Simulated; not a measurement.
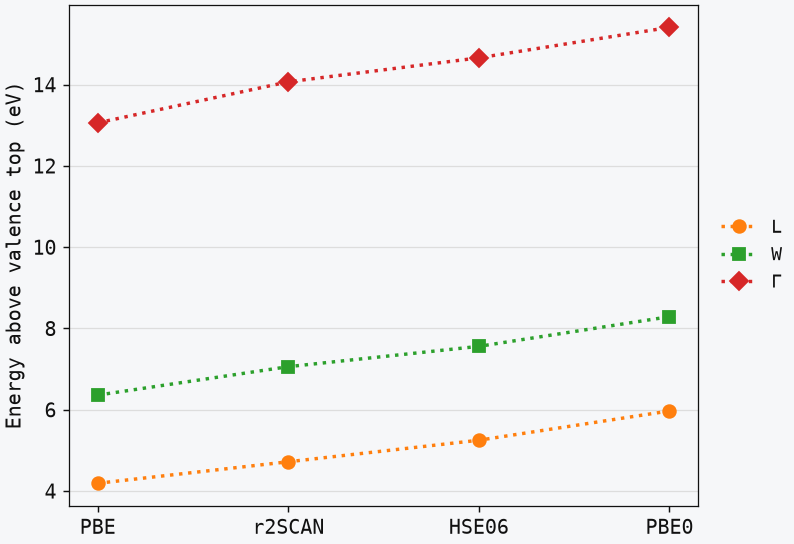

Lowest conduction level at each named k point, counted from the valence-band top at W, by several methods on one cell of zincblende LiH, space group F-43m (No. 216), 2 atoms in the primitive cell, relaxed with r2SCAN; cubic a = 4.290 Å. All runs are without spin-orbit coupling and carry no moments.

**Does HSE06 shift these levels rigidly from PBE?**

The shifts are +1.06 eV at L, +1.20 eV at W and +1.60 eV at Γ, and at points that aren't plotted +1.15 eV (U) and +1.15 eV (X): over the named points that both runs hold, a spread of 0.54 eV on a mean of 1.23 eV, so one shift doesn't describe them.

**How do the methods rank at L?**

From low to high: PBE 4.19, r2SCAN 4.72, HSE06 5.25, PBE0 5.97 eV.

**Do the methods agree on which of these conduction levels is lowest?**

Yes: all put it at L.

| method | program | L (eV) | W (eV) | Γ (eV) |
| --- | --- | --- | --- | --- |
| PBE | unnamed code | 4.19 | 6.36 | 13.06 |
| r2SCAN | unnamed code | 4.72 | 7.06 | 14.07 |
| HSE06 | unnamed code | 5.25 | 7.56 | 14.66 |
| PBE0 | unnamed code | 5.97 | 8.29 | 15.41 |

Settings. PBE: built-in PAW set, 10×10×10 k mesh, 420 eV cutoff, Fermi-Dirac smearing of 0.02 eV. r2SCAN: built-in PAW set, 10×10×10 k mesh, 500 eV cutoff, fixed occupations. HSE06: built-in PAW set, 8×8×8 k mesh, 420 eV cutoff, fixed occupations. PBE0: built-in PAW set, 8×8×8 k mesh, 420 eV cutoff, fixed occupations.

These are four of the 13 methods that were run on this cell. The usual form of LiH is rocksalt. r2SCAN, HSE06 and PBE0: the PAW data sets were made with another functional. LDA, GGA and most meta-GGA functionals understate gaps. PBE0: the k mesh is thin for exact exchange.

Wall time of the runs with 2 atoms in the input: PBE single point, 0.31 s on 4 threads; r2SCAN single point, 0.55 s on 4 threads; HSE06 single point, 7.5 s on 4 threads; PBE0 single point, 9.6 s on 2 threads. They ran on AMD EPYC 9R45 (Zen 5) or Arm Neoverse V2. Launch command of the longest: `dft run input.yaml --threads 2 --pin off --max-ram 2211MiB --backend cpu --events-out ev --progress --plain --runs-dir out`. Each time covers all that its run computed. The hosts were shared with other jobs. The program was a development build.
